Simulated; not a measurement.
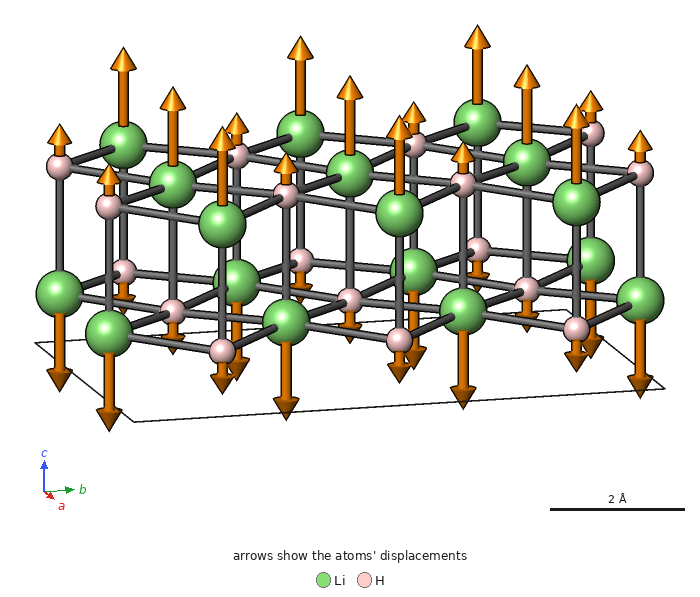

One vibrational mode of a free-standing layer of LiH (a generated structure) at the zone centre. The orange arrows give the relative displacements of the atoms. A ball-and-stick model of the 2 × 3 repeat of the cell, outlined in the plane, without the vacuum, seen slightly off an axis.

Method: DFT PBE, scalar-relativistic, plane waves, PAW.

Input
```yaml
crystal:
  lattice:
    - [2.7616013721, 0.0, 0.0]
    - [0.0, 2.7616013721, 0.0]
    - [0.0, 0.0, 29.13703576]
  atoms:
    - { symbol: Li, position: [0.5, 0.0, 0.2590097353] }
    - { symbol: Li, position: [0.0, 0.5, 0.324440144] }
    - { symbol: H, position: [0.5, 0.0, 0.3264303296] }
    - { symbol: H, position: [0.0, 0.5, 0.2570195498] }
  periodic: [true, true, false]
basis:
  ecutwfc: 420
kpoints:
  mp_grid: { grid: [10, 10, 1] }
hamiltonian:
  xc: pbe
scf:
  occupations: { method: fixed }
output:
  eigenvalues: true
phonons:
  method: dfpt
  eigenvectors: true
  qmesh: [2, 2, 1]
  temperatures: { t_max: 1000, t_step: 100 }
  qpath:
    path:
      - [[0.0, 0.0, 0.0], [0.0, 0.5, 0.0], [0.5, 0.5, 0.0], [0.0, 0.0, 0.0], [0.0, 0.0, 0.5], [0.0, 0.5, 0.5], [0.5, 0.5, 0.5], [0.0, 0.0, 0.5]]
      - [[0.0, 0.5, 0.0], [0.0, 0.5, 0.5]]
      - [[0.5, 0.5, 0.0], [0.5, 0.5, 0.5]]
    npoints: 8
```

Run as
```bash
dft run input.yaml --threads 1 --pin off --max-ram 2048MiB --backend cpu --events-out ev --progress --plain --runs-dir out
```

Frequencies are those without the non-analytic (LO–TO) term.

> What mode is this, and where does it lie in the spectrum?

This is the A₁g mode at 365 cm⁻¹, optical level 2 of 6, counted from below, Raman-active by symmetry. All motion is along c of the drawn cell; atoms of one kind move against one another, with no net shift of any sublattice; it stretches short H–Li bonds (1.96 Å); the kinetic energy is shared as Li 98 %, H 2 %.

Time and hardware: the PBE phonon run behind this took 2.1 min (wall time) on one thread of Arm Neoverse V1, with a peak memory of 0.5 GiB. The host was shared with other jobs. The program was a development build.
